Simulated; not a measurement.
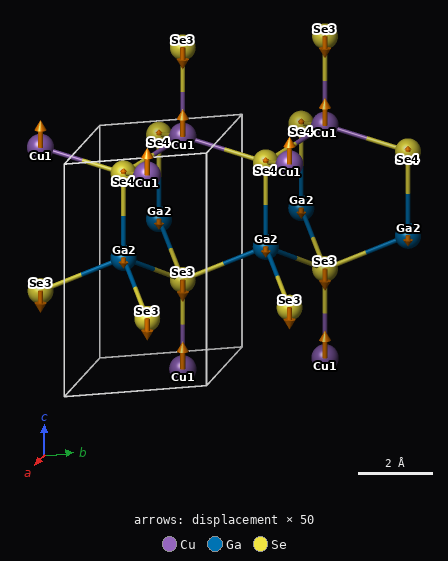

This is a relaxation of a crystal of GaCuSe$_{2}$ (a generated structure, set up in P3m1). The starting structure is drawn; orange arrows show the displacements (the part carried along by the change of the cell is left out), 50 times their true length.

A ball-and-stick model of the cell of the calculation, repeated 1 × 2 × 1 with one cell outlined, seen slightly off an axis.

Level of theory: DFT, PBEsol, plane waves, PAW. Settings: plane-wave cutoff 420 eV; k-point mesh 6 × 6 × 4; occupations fermi dirac; smearing width 0.02 eV; no spin polarisation; cell and atoms relaxed; force threshold 0.005 eV/Å.

> What did the optimiser do to the structure, and how much energy did it gain?

Cu1 moves most relative to the cell: 0.016 Å along +c. By element the largest moves are Cu 0.016 Å, Se 0.012 Å, Ga 0.006 Å. The drawn cell changes as follows: a = b 4.022 → 3.947 Å (−1.9 %), c 6.559 → 6.442 Å (−1.8 %); the volume changes by −5.4 %. Near-neighbour distances that change, for instance: Cu1–Se3 2.507 → 2.434 Å, Ga2–Se3 2.566 → 2.521 Å, Cu1–Se4 2.393 → 2.351 Å, Ga2–Se4 2.383 → 2.350 Å. The space group stays P3m1 (No. 156). Over 5 accepted moves (6 points after the start) the energy falls by 13.2 meV per atom. The largest force component goes from 0.048 to 0.00038 eV/Å. The pressure goes from −3.20 to 0.00 GPa. At 1 point the geometry stayed and the basis and grid were re-selected for the new cell (energy shift of 0.3 meV per atom at most each time). The run took 8.4 s on 2 threads of AMD EPYC 9R45 96-Core Processor (Zen 5), on a shared host, peak memory 0.48 GiB.
